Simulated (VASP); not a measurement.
**CaF2: single-point calculation**

- system: CaF2 (Fm-3m, 3 atoms in the cell)
- method: DFT, plane waves, PAW, settings varied from a PBE run (VASP 6.6.1)

The structure was built on a prototype by a generator. The geometry comes from this level: r2SCAN (a point of a series of strains).

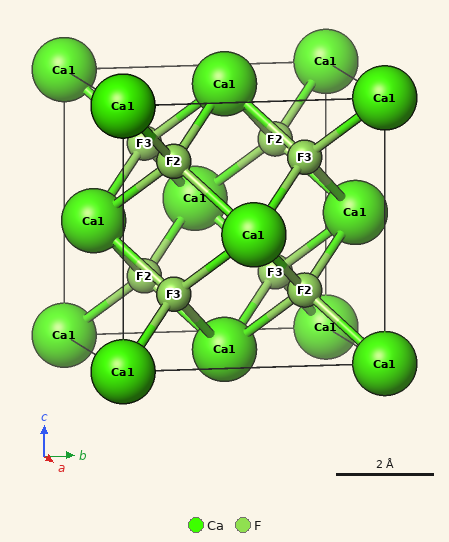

Fig. 1: The input geometry (ball-and-stick view of the cell 4 times as large as that of the calculation, set on its symmetry axes, seen slightly off an axis; atoms are numbered from 1 in the order of the input). Near neighbours in the crystal (not all of them lie inside the picture): Ca has 8 F at 2.40 Å; F has 4 Ca at 2.40 Å.

## Key numbers

| quantity | value |
| --- | --- |
| outcome | converged |
| space group (tolerance 0.01 Å) | Fm-3m (225) |
| electrons treated | 24 |
| free energy | −17.3391 eV |
| Fermi energy | −0.785 eV |
| band gap | 7.00 eV |
| pressure | −1.32 GPa |
| largest force (length of the vector) | under 0.001 eV/Å |
| hardware | 1 CPU thread, shared host |
| wall time | 37 s |
| peak memory | 0.27 GiB |

Settings chosen away from the usual ones: ADDGRID = .TRUE..

## INCAR
```
ENCUT = 520.000000
SIGMA = 0.020000
EDIFF = 1.00e-07
GGA = PE
PREC = Accurate
IBRION = -1
ISIF = 2
ISMEAR = -1
NBANDS = 19
NELM = 120
NSW = 0
LASPH = .TRUE.
LCHARG = .FALSE.
LWAVE = .FALSE.
LREAL = .FALSE.
ADDGRID = .TRUE.
```

## KPOINTS
```
KPOINTS created by Atomic Simulation Environment
0
Gamma
8 8 8
0 0 0
```

## POSCAR
```
Ca F
 1.0000000000000000
     0.0000000000000000    2.7739848333000001    2.7739848333000001
     2.7739848333000001    0.0000000000000000    2.7739848333000001
     2.7739848333000001    2.7739848333000001    0.0000000000000000
 Ca  F
   1   2
Cartesian
  0.0000000000000000  0.0000000000000000  0.0000000000000000
  1.3869924166500001  1.3869924166500001  1.3869924166500001
  4.1609772499500002  4.1609772499500002  4.1609772499500002
```

Command:
```bash
mpirun -np 1 vasp_std
```

## OSZICAR
```
N       E                     dE             d eps       ncg     rms          rms(c)
DAV:   1     0.212455441710E+03    0.21246E+03   -0.13386E+04  1102   0.127E+03
DAV:   2    -0.725764558377E+01   -0.21971E+03   -0.21307E+03  1287   0.348E+02
DAV:   3    -0.182729171912E+02   -0.11015E+02   -0.10964E+02  1274   0.823E+01
DAV:   4    -0.186534353753E+02   -0.38052E+00   -0.37959E+00  1735   0.119E+01
DAV:   5    -0.186556674078E+02   -0.22320E-02   -0.22320E-02  1249   0.105E+00    0.804E+00
DAV:   6    -0.173159673633E+02    0.13397E+01   -0.57051E+00  1189   0.160E+01    0.306E+00
DAV:   7    -0.173156830588E+02    0.28430E-03   -0.11918E-01  1317   0.337E+00    0.174E+00
DAV:   8    -0.173356448504E+02   -0.19962E-01   -0.40933E-02  1189   0.218E+00    0.220E-01
DAV:   9    -0.173382298880E+02   -0.25850E-02   -0.76598E-03  1328   0.628E-01    0.133E-01
DAV:  10    -0.173391274040E+02   -0.89752E-03   -0.18572E-03  1160   0.345E-01    0.217E-02
DAV:  11    -0.173391397516E+02   -0.12348E-04   -0.88836E-05  1320   0.816E-02    0.125E-02
DAV:  12    -0.173391432448E+02   -0.34932E-05   -0.15963E-05  1360   0.400E-02    0.345E-03
DAV:  13    -0.173391432185E+02    0.26345E-07   -0.44228E-06  1287   0.175E-02    0.547E-03
DAV:  14    -0.173391429460E+02    0.27245E-06   -0.23859E-06  1180   0.105E-02    0.518E-04
DAV:  15    -0.173391429665E+02   -0.20429E-07   -0.26424E-08   836   0.179E-03
   1 F= -.17339143E+02 E0= -.17339143E+02  d E =-.568249E-11
```

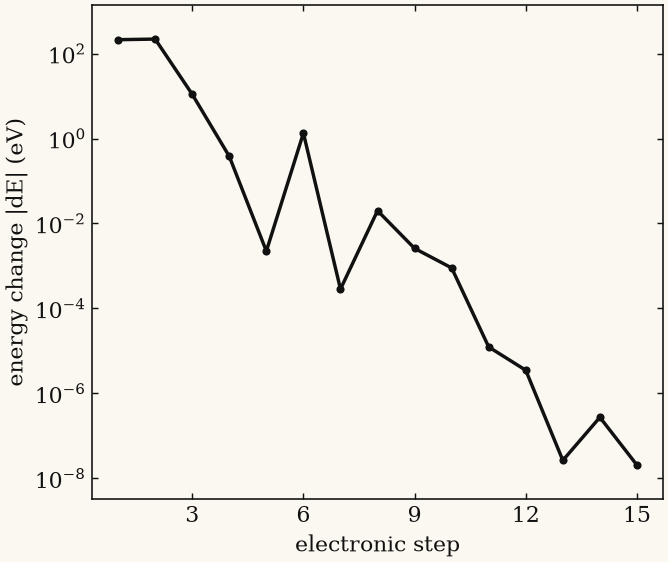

Fig. 2: Convergence of the self-consistent field: energy change |dE| against the electronic step. It takes 15 electronic steps. The density is held fixed in the first few steps, and dE rises again when its update begins.

## Parts of OUTCAR
```
k-points           NKPTS =     29   k-points in BZ     NKDIM =     29   number of bands    NBANDS=     19

   NELECT =      24.0000    total number of electrons

   dimension x,y,z NGX =    30 NGY =   30 NGZ =   30
   dimension x,y,z NGXF=    60 NGYF=   60 NGZF=   60

  energy-cutoff  :      520.00
  volume of cell :       42.69
      direct lattice vectors                 reciprocal lattice vectors
     0.000000000  2.773984833  2.773984833    -0.180246119  0.180246119  0.180246119
     2.773984833  0.000000000  2.773984833     0.180246119 -0.180246119  0.180246119
     2.773984833  2.773984833  0.000000000     0.180246119  0.180246119 -0.180246119

 k-points in reciprocal lattice and weights: KPOINTS created by Atomic Simulation Env
   0.00000000  0.00000000  0.00000000       0.002
   0.12500000  0.00000000  0.00000000       0.016
   0.25000000  0.00000000  0.00000000       0.016
   0.37500000  0.00000000  0.00000000       0.016
   0.50000000  0.00000000  0.00000000       0.008
   0.12500000  0.12500000  0.00000000       0.012
   0.25000000  0.12500000  0.00000000       0.047
   0.37500000  0.12500000  0.00000000       0.047
   0.50000000  0.12500000  0.00000000       0.047
  -0.37500000  0.12500000  0.00000000       0.047
  -0.25000000  0.12500000  0.00000000       0.047
  -0.12500000  0.12500000  0.00000000       0.023
   0.25000000  0.25000000  0.00000000       0.012
   0.37500000  0.25000000  0.00000000       0.047
   0.50000000  0.25000000  0.00000000       0.047
  -0.37500000  0.25000000  0.00000000       0.047
  -0.25000000  0.25000000  0.00000000       0.023
   0.37500000  0.37500000  0.00000000       0.012
   0.50000000  0.37500000  0.00000000       0.047
  -0.37500000  0.37500000  0.00000000       0.023
   0.50000000  0.50000000  0.00000000       0.006
   0.37500000  0.25000000  0.12500000       0.047
   0.50000000  0.25000000  0.12500000       0.094
  -0.37500000  0.25000000  0.12500000       0.047
   0.50000000  0.37500000  0.12500000       0.047
  -0.37500000  0.37500000  0.12500000       0.094
  -0.25000000  0.37500000  0.12500000       0.047
  -0.37500000  0.50000000  0.12500000       0.023
  -0.25000000  0.50000000  0.25000000       0.012

 E-fermi :  -0.7855

 k-point     1 :       0.0000    0.0000    0.0000
  band No.  band energies     occupation
      1     -37.4665      2.00000
      2     -21.0330      2.00000
      3     -20.3302      2.00000
      4     -18.4047      2.00000
      5     -18.4047      2.00000
      6     -18.4047      2.00000
      7      -3.1780      2.00000
      8      -3.1780      2.00000
      9      -3.1780      2.00000
     10      -1.4586      2.00000
     11      -1.4586      2.00000
     12      -1.4586      2.00000
     13       5.7939      0.00000
     14       7.7674      0.00000
     15       7.7674      0.00000
     16       9.6495      0.00000
     17       9.6495      0.00000
     18       9.6495      0.00000
     19      15.3451      0.00000

 k-point     2 :       0.1250    0.0000    0.0000
  band No.  band energies     occupation
      1     -37.4628      2.00000
      2     -21.0692      2.00000
      3     -20.3664      2.00000
      4     -18.4097      2.00000
      5     -18.4097      2.00000
      6     -18.3409      2.00000
      7      -3.1132      2.00000
      8      -3.1132      2.00000
      9      -3.0642      2.00000
     10      -1.6300      2.00000
     11      -1.5256      2.00000
     12      -1.5256      2.00000
     13       6.1844      0.00000
     14       7.7956      0.00000
     15       7.7956      0.00000
     16       9.5100      0.00000
     17       9.6142      0.00000
     18       9.6142      0.00000
     19      14.6221      0.00000

 k-point     3 :       0.2500    0.0000    0.0000
  band No.  band energies     occupation
      1     -37.4538      2.00000
      2     -21.1300      2.00000
      3     -20.4800      2.00000
      4     -18.4217      2.00000
      5     -18.4217      2.00000
      6     -18.1814      2.00000
      7      -2.9418      2.00000
      8      -2.9418      2.00000
      9      -2.7943      2.00000
     10      -1.9897      2.00000
     11      -1.6974      2.00000
     12      -1.6974      2.00000
     13       7.0818      0.00000
     14       7.8639      0.00000
     15       7.8639      0.00000
     16       9.2860      0.00000
     17       9.5297      0.00000
     18       9.5297      0.00000
     19      13.3309      0.00000

 k-point     4 :       0.3750    0.0000    0.0000
  band No.  band energies     occupation
      1     -37.4447      2.00000
      2     -21.1519      2.00000
      3     -20.6333      2.00000
      4     -18.4336      2.00000
      5     -18.4336      2.00000
      6     -18.0183      2.00000
      7      -2.7311      2.00000
      8      -2.7311      2.00000
      9      -2.5353      2.00000
     10      -2.2913      2.00000
     11      -1.9022      2.00000
     12      -1.9022      2.00000
     13       7.8998      0.00000
     14       7.9318      0.00000
     15       7.9318      0.00000
     16       9.2672      0.00000
     17       9.4449      0.00000
     18       9.4449      0.00000
     19      12.3068      0.00000

 k-point     5 :       0.5000    0.0000    0.0000
  band No.  band energies     occupation
      1     -37.4409      2.00000
      2     -21.1450      2.00000
      3     -20.7121      2.00000
      4     -18.4386      2.00000
      5     -18.4386      2.00000
      6     -17.9502      2.00000
      7      -2.6153      2.00000
      8      -2.6153      2.00000
      9      -2.4451      2.00000
     10      -2.3901      2.00000
     11      -2.0138      2.00000
     12      -2.0138      2.00000
     13       7.9597      0.00000
     14       7.9597      0.00000
     15       8.2320      0.00000
     16       9.2822      0.00000
     17       9.4097      0.00000
     18       9.4097      0.00000
     19      11.9655      0.00000

 [... the levels of 23 k-points are left out ...]

 k-point    29 :      -0.2500    0.5000    0.2500
  band No.  band energies     occupation
      1     -37.4325      2.00000
      2     -21.0150      2.00000
      3     -21.0150      2.00000
      4     -18.4907      2.00000
      5     -18.0946      2.00000
      6     -18.0946      2.00000
      7      -3.3470      2.00000
      8      -3.2338      2.00000
      9      -2.2034      2.00000
     10      -2.2034      2.00000
     11      -1.4708      2.00000
     12      -1.2946      2.00000
     13       7.0770      0.00000
     14       8.2987      0.00000
     15       8.4342      0.00000
     16       8.4342      0.00000
     17       9.3568      0.00000
     18      12.8596      0.00000
     19      13.8018      0.00000

  Total       -0.3508545     -0.3508545     -0.3508545      0.0000000      0.0000000      0.0000000
  in kB      -13.1672599    -13.1672599    -13.1672599      0.0000000      0.0000000      0.0000000
  external PRESSURE =     -13.1672599 kB  Pullay stress =       0.0000000 kB

 POSITION                                       TOTAL-FORCE (eV/Angst)
 -----------------------------------------------------------------------------------
      0.00000      0.00000      0.00000         0.000000     -0.000000      0.000000
      1.38699      1.38699      1.38699         0.000000      0.000000     -0.000000
      4.16098      4.16098      4.16098        -0.000000     -0.000000      0.000000
 -----------------------------------------------------------------------------------
    total drift:                                0.000000     -0.000000      0.000000

  FREE ENERGIE OF THE ION-ELECTRON SYSTEM (eV)
  ---------------------------------------------------
  free  energy   TOTEN  =       -17.3391429665 eV

  energy  without entropy=      -17.3391429665  energy(sigma->0) =      -17.33914297
```

Hardware used: one MPI rank of Intel Xeon Platinum 8488C. The machine was shared with other jobs.
